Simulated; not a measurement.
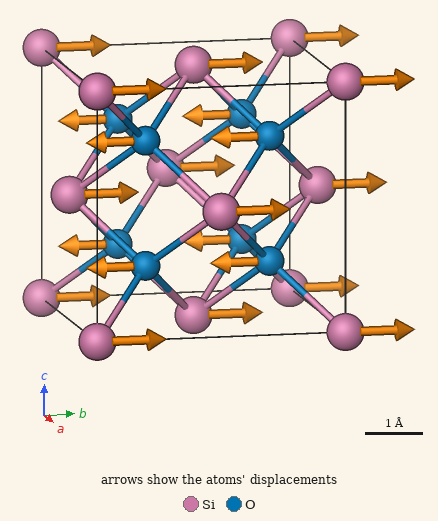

The lowest optical mode of solid SiO$_{2}$ (a generated structure) at a fixed volume, space group Fm-3m (No. 225), at the zone centre. The orange arrows give the relative displacements of the atoms. Style: ball-and-stick. Shown: the conventional cell (4 times the calculation's cell), slightly off an axis. Lengths and directions refer to the drawn axes.

The calculation used DFT LDA, scalar-relativistic, plane waves, PAW. Set-up: plane-wave cutoff 420 eV; k-point mesh 10 × 10 × 10; occupations fixed; no spin polarisation.

Frequencies are those without the non-analytic (LO–TO) term.

Is the structure stable against all modes at this point?

Answer. Yes: this softest mode has a real frequency, and so have all others here. That speaks for this wave vector alone: the rest of the zone wasn't checked in this run. This is the T₁u mode (triply degenerate; one member of the set is drawn) at 289 cm⁻¹, the lowest optical level, infrared-active by symmetry. The Si sublattice moves against the O sublattice, along b; the kinetic energy is shared as Si 53 %, O 47 %. Its infrared intensity is 84 (D/Å)²/amu for the set. The value is the transverse one; the longitudinal partner lies at 834 cm⁻¹.

Run time: the LDA phonon run behind this took 1.7 min of wall time on one thread (processor not recorded). The command was `dft run input.yaml --threads 1 --pin off --max-ram 1228MiB --backend cpu --events-out ev --progress --plain --runs-dir out`. The program was a development build.
